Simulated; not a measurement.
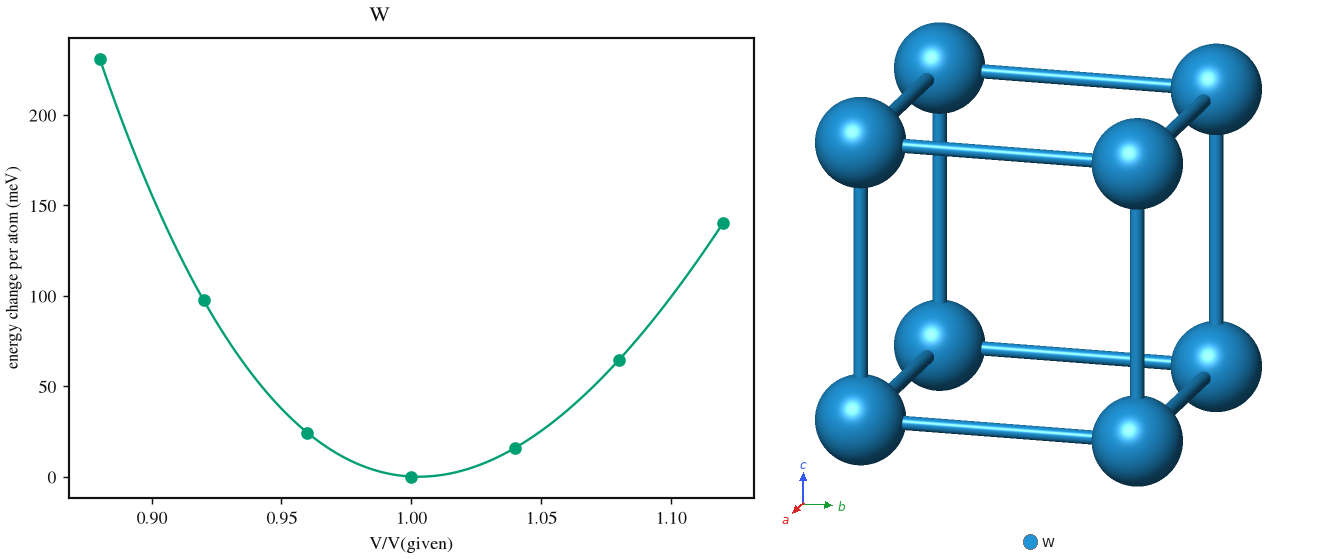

The plot gives the computed energy change per atom against V/V(given) for W, space group Pm-3m (No. 221). The conventional cell is drawn beside the plot.

Starting cell:
```xyz
1
Lattice="2.6377 0.0000 0.0000 0.0000 2.6377 0.0000 0.0000 0.0000 2.6377" Properties=species:S:1:pos:R:3 pbc="T T T"
W     0.0000    0.0000    0.0000
```

How it was computed, with an electronic-structure code: plane-wave DFT, scalar-relativistic PAW made under PBE with cores redone for the functional, no dispersion; the given relaxed cell is scaled uniformly, energy at zero smearing counts from the unscaled cell, pressure at the given Fermi-Dirac smearing is positive in compression. Level: PBE, no spin polarisation.

wave cutoff 420 eV; smearing width 0.1 eV; k mesh 19×19×19.

V(given) is 18.35 Å³/atom.

From this curve and the settings, what does the calculation give for the pressure at the same points?

The pressure falls from 36.53 GPa at V/V(given) 0.88 to −18.91 GPa at 1.12, and changes sign near 1.00.

```tsv
V/V(given)	pressure (GPa)
0.88	36.53
0.92	22.05
0.96	10.24
1.00	0.59
1.04	-7.29
1.08	-13.70
1.12	-18.91
```

Run times: 7 timed runs behind this (PBE equation of state) took 3.6 to 5.1 s of wall time each (median 4.6 s), on one thread (processor not recorded). The program was a development build.
